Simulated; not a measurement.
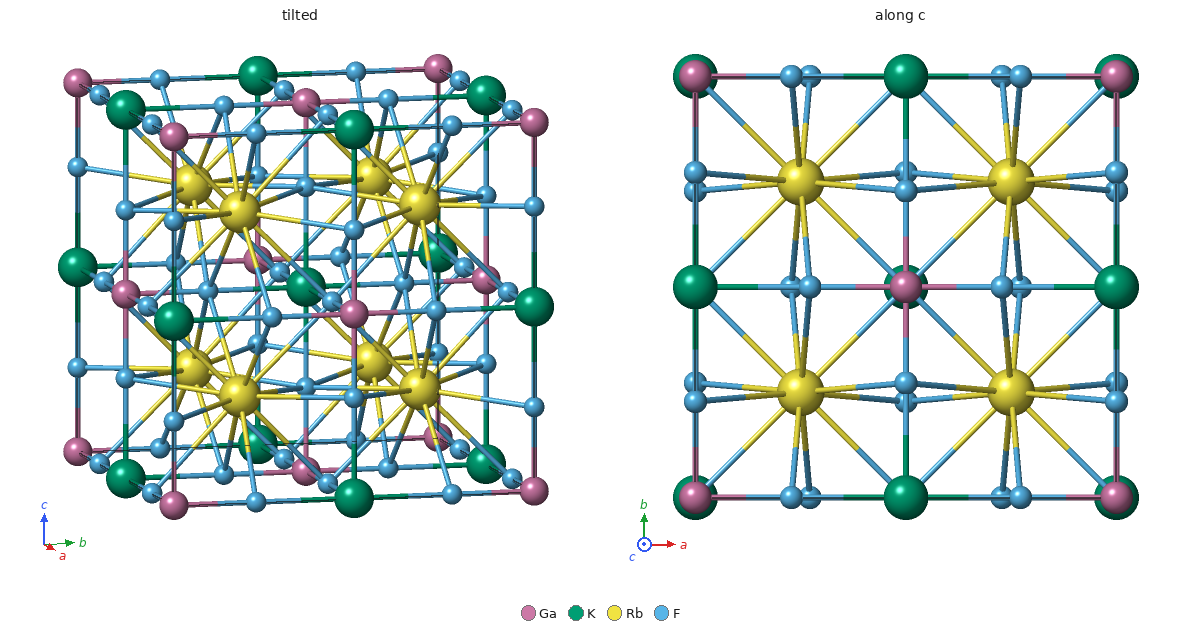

An orthographic ball-and-stick view of the structure, slightly off an axis and along the c axis. The parallelepiped is the conventional unit cell. Cell: a = 9.09 Å, b = 9.09 Å, c = 9.09 Å, α = 90.00°, β = 90.00°, γ = 90.00°.

Provenance: a generated cell, made by putting these elements into a known structure type (the compound may or may not exist in this form); not relaxed. It went into a calculation with the program.

**Caption:**

The structure is one of KRb2GaF6. The space group is Fm-3m (No. 225); the lattice is face-centred cubic. Type of structure: double perovskite (elpasolite, K₂NaAlF₆ type). There are 40 atoms in the cell: 4 K, 8 Rb, 4 Ga, 24 F. The coordination shell of Ga holds six F in an octahedral arrangement at about 2.1 Å. Around each K lie six F in an octahedral arrangement at about 2.5 Å. Rb is surrounded by twelve F in a distorted cuboctahedral arrangement at about 3.2 Å. Around each F lie four Rb, one K and one Ga in a distorted octahedral arrangement (about 3.2 Å to Rb, 2.5 Å to K, 2.1 Å to Ga). With all bonds counted the structure is a three-dimensional framework. Leaving out the bonds to K and Rb, what remains is separate GaF6 groups.

Level of theory: DFT, PAW plane waves, r2SCAN. Settings were E_cut = 500 eV, k-points about 0.24 Å⁻¹ apart, cold smearing of 0.11 eV, no spin polarisation.

**Metal or not?**

An insulator at this level, with a gap of 5.63 eV on the k-mesh.

**What net charge does each kind of atom have (Bader)?**

K +0.89 e; Rb +0.92 e; Ga +2.09 e; F -0.80 e.

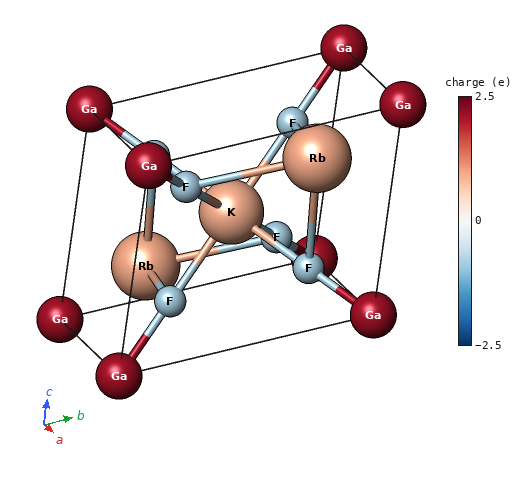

The atoms coloured by those charges. The run's cell of 10 atoms is drawn, so axes and origin can differ from the first picture.

**Is the structure relaxed at this level of theory?**

No. The largest force is 2.09 eV/Å, on F. The pressure is -7.3 GPa, so the cell would contract.

The run behind this (10 atoms in its input) took 2.1 min of wall time on one thread (processor not recorded). Command: `dft run input.yaml --threads 1 --pin off --max-ram 2560MiB --backend cpu --events-out ev --progress --plain --runs-dir out`. The program was a development build.
